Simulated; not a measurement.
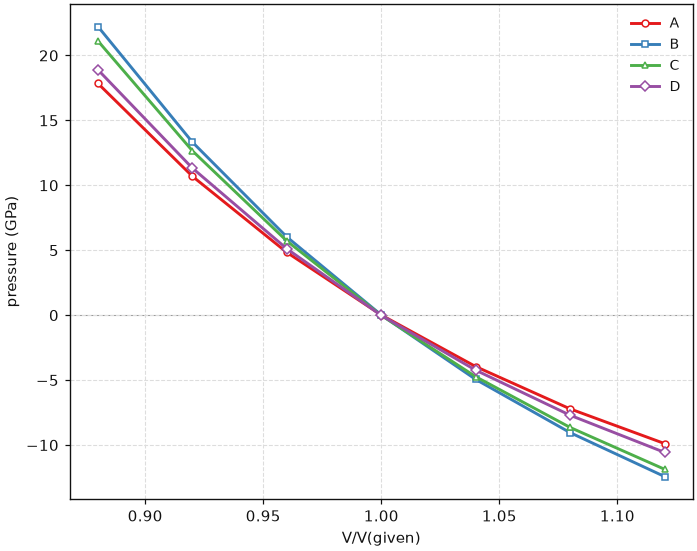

The figure shows the pressure against V/V(given), with one curve for each functional, for W (space group Fd-3m). The labels are replaced by letters. In alphabetical order the cases are: BLYP; LDA; PBEsol; revPBE.

Method: plane-wave DFT, scalar-relativistic PAW made under PBE with cores redone for the functional, no dispersion; the given relaxed cell is scaled uniformly, energy at zero smearing counts from the unscaled cell, pressure at the given Fermi-Dirac smearing is positive in compression. All runs: no spin polarisation.

wave cutoff 420 eV; smearing width 0.1 eV.

Q: Which letter stands for which functional?

A: A: BLYP; B: LDA; C: PBEsol; D: revPBE.

Run times: 28 timed runs behind this (inputs of 2 atoms) took 0.95 to 2.8 s of wall time each (median 1.4 s), on 2 threads of Arm Neoverse N1 or Arm Neoverse V2 (where recorded). Some hosts were shared, and the program was a development build.
